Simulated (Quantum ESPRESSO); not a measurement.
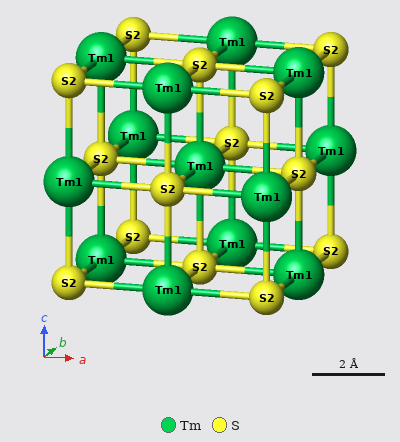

The structure as given in the input (ball-and-stick view of the cell 4 times as large as that of the calculation, set on its symmetry axes, seen slightly off an axis; atoms are numbered from 1 in the order of the input). Near neighbours in the crystal (not all of them lie inside the picture): Tm has 6 S at 2.90 Å; S has 6 Tm at 2.90 Å.

TmS: projected density-of-states run (part 1 of 2)

The run: projected density-of-states run of TmS (Fm-3m, 2 atoms in the cell). Method and program: Kohn-Sham DFT of a periodic cell, PBEsol, DFT+U, SSSP 1.3 efficiency PBE, spin-polarised (Quantum ESPRESSO 7.5).

The structure was built on a prototype by a generator; it need not be a known phase.

**The input**
```
&CONTROL
  calculation = 'scf'
  prefix = 'pwscf'
  outdir = './tmp'
  pseudo_dir = './pseudo'
  tprnfor = .true.
  disk_io = 'low'
/
&SYSTEM
  ibrav = 0
  nat = 2
  ntyp = 2
  ecutwfc = 55
  ecutrho = 440
  nbnd = 25
  input_dft = 'pbesol'
  occupations = 'smearing'
  smearing = 'gaussian'
  degauss = 0.00367493
  nspin = 2
  starting_magnetization(1) = 0.0435
  starting_magnetization(2) = 0
  tot_magnetization = 1
  nosym = .true.
/
&ELECTRONS
  conv_thr = 5d-07
  electron_maxstep = 100
  mixing_beta = 0.3
  mixing_ndim = 12
  startingpot = 'file'
  mixing_fixed_ns = 12
/
ATOMIC_SPECIES
Tm   168.9342 Tm.paw.z_23.atompaw.wentzcovitch.v1.2.upf
S     32.0600 s_pbe_v1.4.uspp.F.UPF
CELL_PARAMETERS angstrom
   0.0000000000    2.8990734000    2.8990734000
   2.8990734000    0.0000000000    2.8990734000
   2.8990734000    2.8990734000    0.0000000000
ATOMIC_POSITIONS crystal
Tm     0.5000000000    0.5000000000    0.5000000000
S      0.0000000000    0.0000000000    0.0000000000
K_POINTS automatic
3 3 3 0 0 0
HUBBARD {ortho-atomic}
U Tm-4f 7.0
```

**File nscf.in**
```
&CONTROL
  calculation = 'nscf'
  prefix = 'pwscf'
  outdir = './tmp'
  pseudo_dir = './pseudo'
  disk_io = 'low'
/
&SYSTEM
  ibrav = 0
  nat = 2
  ntyp = 2
  ecutwfc = 55
  ecutrho = 440
  nbnd = 25
  input_dft = 'pbesol'
  occupations = 'tetrahedra_opt'
  nspin = 2
  starting_magnetization(1) = 0.0435
  starting_magnetization(2) = 0
  nosym = .true.
/
&ELECTRONS
  conv_thr = 1d-08
  electron_maxstep = 100
  mixing_beta = 0.3
  mixing_ndim = 12
  startingpot = 'file'
  mixing_fixed_ns = 12
/
ATOMIC_SPECIES
Tm   168.9342 Tm.paw.z_23.atompaw.wentzcovitch.v1.2.upf
S     32.0600 s_pbe_v1.4.uspp.F.UPF
CELL_PARAMETERS angstrom
   0.0000000000    2.8990734000    2.8990734000
   2.8990734000    0.0000000000    2.8990734000
   2.8990734000    2.8990734000    0.0000000000
ATOMIC_POSITIONS crystal
Tm     0.5000000000    0.5000000000    0.5000000000
S      0.0000000000    0.0000000000    0.0000000000
K_POINTS automatic
5 5 5 0 0 0
HUBBARD {ortho-atomic}
U Tm-4f 7.0
```

**File projwfc.in**
```
&PROJWFC
  prefix = 'pwscf'
  outdir = './tmp'
  filpdos = 'p'
  Emin = -15
  Emax = 10
  DeltaE = 0.05
/
```

**File start.in**
```
&CONTROL
  calculation = 'scf'
  prefix = 'pwscf'
  outdir = './tmp'
  pseudo_dir = './pseudo'
  disk_io = 'nowf'
/
&SYSTEM
  ibrav = 0
  nat = 2
  ntyp = 2
  ecutwfc = 55
  ecutrho = 440
  nbnd = 25
  input_dft = 'pbesol'
  occupations = 'smearing'
  smearing = 'gaussian'
  degauss = 0.00367493
  nspin = 2
  starting_magnetization(1) = 0.0435
  starting_magnetization(2) = 0
  tot_magnetization = 1
  nosym = .true.
/
&ELECTRONS
  conv_thr = 5d-07
  electron_maxstep = 1
  mixing_beta = 0.3
  mixing_ndim = 12
  scf_must_converge = .false.
/
ATOMIC_SPECIES
Tm   168.9342 Tm.paw.z_23.atompaw.wentzcovitch.v1.2.upf
S     32.0600 s_pbe_v1.4.uspp.F.UPF
CELL_PARAMETERS angstrom
   0.0000000000    2.8990734000    2.8990734000
   2.8990734000    0.0000000000    2.8990734000
   2.8990734000    2.8990734000    0.0000000000
ATOMIC_POSITIONS crystal
Tm     0.5000000000    0.5000000000    0.5000000000
S      0.0000000000    0.0000000000    0.0000000000
K_POINTS automatic
3 3 3 0 0 0
HUBBARD {ortho-atomic}
U Tm-4f 7.0
```

Launch command:
```bash
OMP_NUM_THREADS=1 pw.x -in start.in > start.out
cp occup.txt tmp/pwscf.save/occup.txt
OMP_NUM_THREADS=1 pw.x -in pw.in > pw.out
OMP_NUM_THREADS=1 pw.x -in nscf.in > nscf.out
OMP_NUM_THREADS=1 projwfc.x -in projwfc.in > projwfc.out
```

**The program's output**
```
This program is part of the open-source Quantum ESPRESSO suite
     for quantum simulation of materials; please cite
         "P. Giannozzi et al., J. Phys.:Condens. Matter 21 395502 (2009);
         "P. Giannozzi et al., J. Phys.:Condens. Matter 29 465901 (2017);
         "P. Giannozzi et al., J. Chem. Phys. 152 154105 (2020);
          URL
     in publications or presentations arising from this work. More details at

     file Tm.paw.z_23.atompaw.wentzcovitch.v1.2.upf: wavefunction(s)  6S 0P 5D 0D 4F 0F renormalized

     IMPORTANT: XC functional enforced from input :
     Exchange-correlation= PBESOL
                           (   1   4  10   8   0   0   0)
     Any further DFT definition will be discarded
     Please, verify this is what you really want

     G-vector sticks info
     --------------------
     sticks:   dense  smooth     PW     G-vecs:    dense   smooth      PW
     Sum        1813     913    265                51253    18149    2891

     Using Slab Decomposition

     bravais-lattice index     =            0
     lattice parameter (alat)  =       7.7477  a.u.
     unit-cell volume          =     328.8548 (a.u.)^3
     number of atoms/cell      =            2
     number of atomic types    =            2
     number of electrons       =        29.00 (up:  15.00, down:  14.00)
     number of Kohn-Sham states=           25
     kinetic-energy cutoff     =      55.0000  Ry
     charge density cutoff     =     440.0000  Ry
     scf convergence threshold =      5.0E-07
     mixing beta               =       0.3000
     number of iterations used =           12  plain     mixing
     Exchange-correlation= PBESOL
                           (   1   4  10   8   0   0   0)
     Hubbard projectors: ortho-atomic
     Hubbard parameters of DFT+U (Dudarev formulation) in eV:
     U(Tm-4f) =  7.0000

     Internal variables: lda_plus_u =T, lda_plus_u_kind = 0

     Internal variables: orbital_resolved =F, hub_pot_fix =F, apply_U = F

     celldm(1)=   7.747705  celldm(2)=   0.000000  celldm(3)=   0.000000
     celldm(4)=   0.000000  celldm(5)=   0.000000  celldm(6)=   0.000000

     crystal axes: (cart. coord. in units of alat)
               a(1) = (   0.000000   0.707107   0.707107 )
               a(2) = (   0.707107   0.000000   0.707107 )
               a(3) = (   0.707107   0.707107   0.000000 )

     reciprocal axes: (cart. coord. in units 2 pi/alat)
               b(1) = ( -0.707107  0.707107  0.707107 )
               b(2) = (  0.707107 -0.707107  0.707107 )
               b(3) = (  0.707107  0.707107 -0.707107 )

     PseudoPot. # 1 for Tm read from file:
     Tm.paw.z_23.atompaw.wentzcovitch.v1.2.upf
     Pseudo is Projector augmented-wave + core cor, Zval = 23.0
     Generated using ATOMPAW code
     Shape of augmentation charge: BESSEL
     Using radial grid of 1116 points,  8 beta functions with:
                l(1) =   0
                l(2) =   0
                l(3) =   1
                l(4) =   1
                l(5) =   2
                l(6) =   2
                l(7) =   3
                l(8) =   3
     Q(r) pseudized with 0 coefficients

     PseudoPot. # 2 for S  read from file:
     s_pbe_v1.4.uspp.F.UPF
     Pseudo is Ultrasoft + core correction, Zval =  6.0
     Generated by new atomic code, or converted to UPF format
     Using radial grid of  907 points,  6 beta functions with:
                l(1) =   0
                l(2) =   0
                l(3) =   1
                l(4) =   1
                l(5) =   2
                l(6) =   2
     Q(r) pseudized with  8 coefficients,  rinner =    1.300   1.300   1.300
                                                       1.300   1.300

     atomic species   valence    mass     pseudopotential
     Tm               23.00   168.93420     Tm( 1.00)
     S                 6.00    32.06000     S ( 1.00)

     Starting magnetic structure
     atomic species   magnetization
     Tm              0.043
     S               0.000

     No symmetry found

   Cartesian axes

     site n.     atom                  positions (alat units)
         1        Tm     tau(   1) = (   0.7071068   0.7071068   0.7071068  )
         2        S      tau(   2) = (   0.0000000   0.0000000   0.0000000  )

     number of k points=    14  Gaussian smearing, width (Ry)=  0.0037
                       cart. coord. in units 2pi/alat
        k(    1) = (   0.0000000   0.0000000   0.0000000), wk =   0.0370370
        k(    2) = (   0.2357023   0.2357023  -0.2357023), wk =   0.0740741
        k(    3) = (   0.2357023  -0.2357023   0.2357023), wk =   0.0740741
        k(    4) = (   0.4714045   0.0000000  -0.0000000), wk =   0.0740741
        k(    5) = (  -0.0000000  -0.4714045   0.4714045), wk =   0.0740741
        k(    6) = (  -0.2357023   0.2357023   0.2357023), wk =   0.0740741
        k(    7) = (   0.0000000   0.4714045  -0.0000000), wk =   0.0740741
        k(    8) = (  -0.4714045  -0.0000000   0.4714045), wk =   0.0740741
        k(    9) = (  -0.0000000   0.0000000   0.4714045), wk =   0.0740741
        k(   10) = (   0.2357023   0.2357023   0.2357023), wk =   0.0740741
        k(   11) = (  -0.2357023  -0.2357023   0.7071068), wk =   0.0740741
        k(   12) = (  -0.4714045   0.4714045  -0.0000000), wk =   0.0740741
        k(   13) = (  -0.2357023   0.7071068  -0.2357023), wk =   0.0740741
        k(   14) = (  -0.7071068   0.2357023   0.2357023), wk =   0.0740741

     Dense  grid:    51253 G-vectors     FFT dimensions: (  54,  54,  54)

     Smooth grid:    18149 G-vectors     FFT dimensions: (  40,  40,  40)

     Generating pointlists ...
     new r_m :   0.2917 (alat units)  2.2599 (a.u.) for type    1
     new r_m :   0.2917 (alat units)  2.2599 (a.u.) for type    2

     The initial density is read from file :
     ./tmp/pwscf.save/charge-density

     Number of Hubbard iterations with fixed ns = 12

     STARTING HUBBARD OCCUPATIONS:

     =================== HUBBARD OCCUPATIONS ===================
     ------------------------ ATOM    1 ------------------------
     Tr[ns(  1)] (up, down, total) =   7.00000  6.00000 13.00000
     Atomic magnetic moment for atom   1 =   1.00000
     SPIN  1
     eigenvalues:
       1.000  1.000  1.000  1.000  1.000  1.000  1.000
     eigenvectors (columns):
       1.000  0.000  0.000  0.000  0.000  0.000  0.000
       0.000  1.000  0.000  0.000  0.000  0.000  0.000
       0.000  0.000  1.000  0.000  0.000  0.000  0.000
       0.000  0.000  0.000  1.000  0.000  0.000  0.000
       0.000  0.000  0.000  0.000  1.000  0.000  0.000
       0.000  0.000  0.000  0.000  0.000  1.000  0.000
       0.000  0.000  0.000  0.000  0.000  0.000  1.000
     occupation matrix ns (before diag.):
       1.000  0.000  0.000  0.000  0.000  0.000  0.000
       0.000  1.000  0.000  0.000  0.000  0.000  0.000
       0.000  0.000  1.000  0.000  0.000  0.000  0.000
       0.000  0.000  0.000  1.000  0.000  0.000  0.000
       0.000  0.000  0.000  0.000  1.000  0.000  0.000
       0.000  0.000  0.000  0.000  0.000  1.000  0.000
       0.000  0.000  0.000  0.000  0.000  0.000  1.000
     SPIN  2
     eigenvalues:
       0.000  1.000  1.000  1.000  1.000  1.000  1.000
     eigenvectors (columns):
      -0.381  0.533 -0.019  0.618 -0.078 -0.290  0.313
      -0.556  0.233 -0.313 -0.050  0.198  0.374 -0.598
       0.320 -0.177 -0.057  0.647 -0.293  0.587 -0.120
      -0.349 -0.481  0.243  0.217  0.623  0.210  0.329
      -0.030  0.474  0.417 -0.331 -0.091  0.593  0.364
      -0.523 -0.403 -0.202 -0.171 -0.639  0.071  0.282
      -0.216 -0.112  0.791  0.105 -0.252 -0.175 -0.458
     occupation matrix ns (before diag.):
       0.855 -0.212  0.122 -0.133 -0.011 -0.199 -0.082
      -0.212  0.691  0.178 -0.194 -0.017 -0.291 -0.120
       0.122  0.178  0.898  0.112  0.010  0.168  0.069
      -0.133 -0.194  0.112  0.878 -0.010 -0.183 -0.076
      -0.011 -0.017  0.010 -0.010  0.999 -0.016 -0.006
      -0.199 -0.291  0.168 -0.183 -0.016  0.726 -0.113
      -0.082 -0.120  0.069 -0.076 -0.006 -0.113  0.953

     Number of occupied Hubbard levels =   13.0000

     Atomic wfc used for Hubbard projectors are orthogonalized

     Starting wfcs are   36 randomized atomic wfcs

     Self-consistent Calculation

     iteration #  1     ecut=    55.00 Ry     beta= 0.30
     Davidson diagonalization with overlap
     c_bands:  1 eigenvalues not converged
     c_bands:  5 eigenvalues not converged
     c_bands:  2 eigenvalues not converged
     c_bands:  4 eigenvalues not converged
     c_bands:  1 eigenvalues not converged
     c_bands:  2 eigenvalues not converged
     c_bands:  2 eigenvalues not converged
     c_bands:  3 eigenvalues not converged
     c_bands:  4 eigenvalues not converged
     c_bands:  2 eigenvalues not converged
     c_bands:  2 eigenvalues not converged
     c_bands:  1 eigenvalues not converged
     ethr =  1.00E-05,  avg # of iterations = 44.8

     =================== HUBBARD OCCUPATIONS ===================
     ------------------------ ATOM    1 ------------------------
     Tr[ns(  1)] (up, down, total) =   0.09713  0.08501  0.18214
     Atomic magnetic moment for atom   1 =   0.01212
     SPIN  1
     eigenvalues:
       0.005  0.014  0.014  0.014  0.016  0.016  0.016
     eigenvectors (columns):
       0.000  0.112  0.592 -0.798 -0.003 -0.005 -0.008
      -0.000 -0.609  0.050 -0.048 -0.492  0.558 -0.264
       0.000  0.010  0.487  0.360 -0.506 -0.169  0.590
      -0.000 -0.003 -0.003  0.010 -0.451 -0.675 -0.583
      -1.000  0.001  0.000  0.000 -0.000  0.000  0.000
       0.001  0.785 -0.063  0.064 -0.384  0.432 -0.205
       0.000  0.015  0.637  0.477  0.388  0.130 -0.446
     occupation matrix ns (before diag.):
       0.014  0.000 -0.000  0.000  0.000 -0.000 -0.000
       0.000  0.016 -0.000 -0.000 -0.000  0.001  0.000
      -0.000 -0.000  0.016 -0.000  0.000 -0.000 -0.001
       0.000 -0.000 -0.000  0.016 -0.000  0.000  0.000
       0.000 -0.000  0.000 -0.000  0.005  0.000  0.000
      -0.000  0.001 -0.000  0.000  0.000  0.015  0.000
      -0.000  0.000 -0.001  0.000  0.000  0.000  0.015
     SPIN  2
     eigenvalues:
       0.005  0.009  0.013  0.013  0.013  0.016  0.016
     eigenvectors (columns):
       0.013  0.542  0.153  0.158  0.811 -0.003  0.005
       0.017  0.472  0.396  0.436 -0.478 -0.428  0.135
      -0.010 -0.304 -0.413  0.434  0.191 -0.282  0.658
       0.010  0.317  0.000  0.001 -0.212  0.755  0.533
       1.000 -0.030 -0.000 -0.001  0.004 -0.000  0.000
       0.015  0.504 -0.573 -0.528 -0.128 -0.330  0.118
       0.006  0.189 -0.567  0.564 -0.125  0.239 -0.501
     occupation matrix ns (before diag.):
       0.012 -0.001  0.001 -0.001 -0.000 -0.001 -0.000
      -0.001  0.013  0.001 -0.001 -0.000 -0.000 -0.001
       0.001  0.001  0.014  0.001  0.000  0.001 -0.001
      -0.001 -0.001  0.001  0.015 -0.000 -0.001 -0.001
      -0.000 -0.000  0.000 -0.000  0.005 -0.000 -0.000
      -0.001 -0.000  0.001 -0.001 -0.000  0.012 -0.001
      -0.000 -0.001 -0.001 -0.001 -0.000 -0.001  0.014

     Number of occupied Hubbard levels =    0.1821

     RESET ns to initial values (iter <= mixing_fixed_ns)

     total energy              =    -895.38716211 Ry
     estimated scf accuracy    <     128.40856419 Ry

     total magnetization       =     1.00 Bohr mag/cell
     absolute magnetization    =     1.00 Bohr mag/cell

     iteration #  2     ecut=    55.00 Ry     beta= 0.30
     Davidson diagonalization with overlap
     ethr =  1.00E-02,  avg # of iterations =  7.7

     RESET ns to initial values (iter <= mixing_fixed_ns)

     total energy              =    -963.15787056 Ry
     estimated scf accuracy    <      71.28135938 Ry

     total magnetization       =     1.00 Bohr mag/cell
     absolute magnetization    =     1.00 Bohr mag/cell

     iteration #  3     ecut=    55.00 Ry     beta= 0.30
     Davidson diagonalization with overlap
     ethr =  1.00E-02,  avg # of iterations =  2.8

     RESET ns to initial values (iter <= mixing_fixed_ns)

     total energy              =    -963.20166357 Ry
     estimated scf accuracy    <      10.78099259 Ry

     total magnetization       =     1.00 Bohr mag/cell
     absolute magnetization    =     1.00 Bohr mag/cell

     iteration #  4     ecut=    55.00 Ry     beta= 0.30
     Davidson diagonalization with overlap
     ethr =  1.00E-02,  avg # of iterations =  2.0

     RESET ns to initial values (iter <= mixing_fixed_ns)

     total energy              =    -962.53114723 Ry
     estimated scf accuracy    <       4.36131135 Ry

     total magnetization       =     1.00 Bohr mag/cell
     absolute magnetization    =     1.00 Bohr mag/cell

     iteration #  5     ecut=    55.00 Ry     beta= 0.30
     Davidson diagonalization with overlap
     ethr =  1.00E-02,  avg # of iterations =  1.0

     RESET ns to initial values (iter <= mixing_fixed_ns)

     total energy              =    -961.95498887 Ry
     estimated scf accuracy    <       2.84827021 Ry

     total magnetization       =     1.00 Bohr mag/cell
     absolute magnetization    =     1.00 Bohr mag/cell

     iteration #  6     ecut=    55.00 Ry     beta= 0.30
     Davidson diagonalization with overlap
     ethr =  9.82E-03,  avg # of iterations =  1.0

     RESET ns to initial values (iter <= mixing_fixed_ns)

     total energy              =    -962.23910046 Ry
     estimated scf accuracy    <       0.38143907 Ry

     total magnetization       =     1.00 Bohr mag/cell
     absolute magnetization    =     1.05 Bohr mag/cell

     iteration #  7     ecut=    55.00 Ry     beta= 0.30
     Davidson diagonalization with overlap
     ethr =  1.32E-03,  avg # of iterations =  1.0

     RESET ns to initial values (iter <= mixing_fixed_ns)

     total energy              =    -962.20451778 Ry
     estimated scf accuracy    <       0.43160311 Ry

     total magnetization       =     1.00 Bohr mag/cell
     absolute magnetization    =     1.05 Bohr mag/cell

     iteration #  8     ecut=    55.00 Ry     beta= 0.30
     Davidson diagonalization with overlap
     ethr =  1.32E-03,  avg # of iterations =  1.0

     RESET ns to initial values (iter <= mixing_fixed_ns)

     total energy              =    -962.24720043 Ry
     estimated scf accuracy    <       0.35246297 Ry

     total magnetization       =     1.00 Bohr mag/cell
     absolute magnetization    =     1.05 Bohr mag/cell

     iteration #  9     ecut=    55.00 Ry     beta= 0.30
     Davidson diagonalization with overlap
     ethr =  1.22E-03,  avg # of iterations =  1.0

     RESET ns to initial values (iter <= mixing_fixed_ns)

     total energy              =    -962.39199444 Ry
     estimated scf accuracy    <       0.41866728 Ry

     total magnetization       =     1.00 Bohr mag/cell
     absolute magnetization    =     1.05 Bohr mag/cell

     iteration # 10     ecut=    55.00 Ry     beta= 0.30
     Davidson diagonalization with overlap
     ethr =  1.22E-03,  avg # of iterations =  1.5

     RESET ns to initial values (iter <= mixing_fixed_ns)

     total energy              =    -962.41726946 Ry
     estimated scf accuracy    <       1.45503891 Ry

     total magnetization       =     1.00 Bohr mag/cell
     absolute magnetization    =     1.00 Bohr mag/cell

[... 41 further cycles ...]
     iteration # 52     ecut=    55.00 Ry     beta= 0.30
     Davidson diagonalization with overlap
     ethr =  4.14E-07,  avg # of iterations =  2.0

     total energy              =    -962.10008056 Ry
     estimated scf accuracy    <       0.00007221 Ry

     total magnetization       =     1.00 Bohr mag/cell
     absolute magnetization    =     1.05 Bohr mag/cell

     iteration # 53     ecut=    55.00 Ry     beta= 0.30
     Davidson diagonalization with overlap
     ethr =  2.49E-07,  avg # of iterations =  1.0

     total energy              =    -962.09990992 Ry
     estimated scf accuracy    <       0.00008035 Ry

     total magnetization       =     1.00 Bohr mag/cell
     absolute magnetization    =     1.05 Bohr mag/cell

     iteration # 54     ecut=    55.00 Ry     beta= 0.30
     Davidson diagonalization with overlap
     ethr =  2.49E-07,  avg # of iterations =  2.0

     total energy              =    -962.10010017 Ry
     estimated scf accuracy    <       0.00010149 Ry

     total magnetization       =     1.00 Bohr mag/cell
     absolute magnetization    =     1.05 Bohr mag/cell

     iteration # 55     ecut=    55.00 Ry     beta= 0.30
     Davidson diagonalization with overlap
     ethr =  2.49E-07,  avg # of iterations =  2.0

     total energy              =    -962.09919908 Ry
     estimated scf accuracy    <       0.00003322 Ry

     total magnetization       =     1.00 Bohr mag/cell
     absolute magnetization    =     1.05 Bohr mag/cell
```

Run time: the Quantum ESPRESSO run behind this (2 atoms in its input) took 9.6 min of wall time on one thread of Arm Neoverse V1. The host was shared with other jobs.
